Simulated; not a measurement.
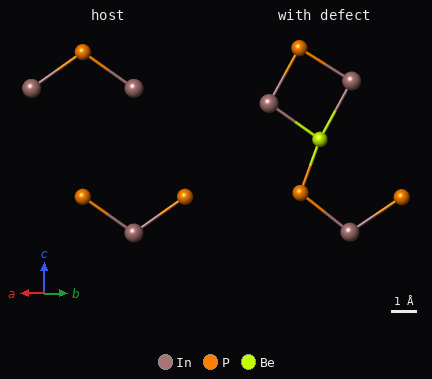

Left: perfect InP. Right: the same region with one point defect, after relaxing the atoms in a supercell of 64 sites. The picture is a ball-and-stick view of the atoms within 4.6 Å of one point, in a slice 3.4 Å thick across the line of sight, seen along [110].

Theory: DFT, PBEsol, PAW, plane waves. Settings: plane-wave cutoff 420 eV; k-point mesh 1 × 1 × 1; mesh shifted by (0.25, 0.25, 0.25); no spin polarisation. Fermi-Dirac smearing of 0.01 eV. The axes drawn are those of the host's conventional cell.

### Which defect is it?

An extra beryllium atom is put between the host's atoms (an interstitial).

The charge state of the cell is 0.

### What does the relaxation do around it?

The Be atom starts with 4 In at 2.54 to 2.55 Å, 6 P at 2.93 to 2.95 Å around its place and ends with 3 P at 2.31 Å, 4 In at 2.53 to 2.70 Å. Of the host's atoms, an indium atom moves furthest from its site, by 1.07 Å. The Be atom itself moves 1.05 Å from where it was put.

Run time: the PBEsol relaxation behind this (65 atoms in its input) took 8.6 s (wall time) on one NVIDIA GB200 GPU, with 8 threads of Arm Neoverse V2. The machine was shared, and the program was a development build.
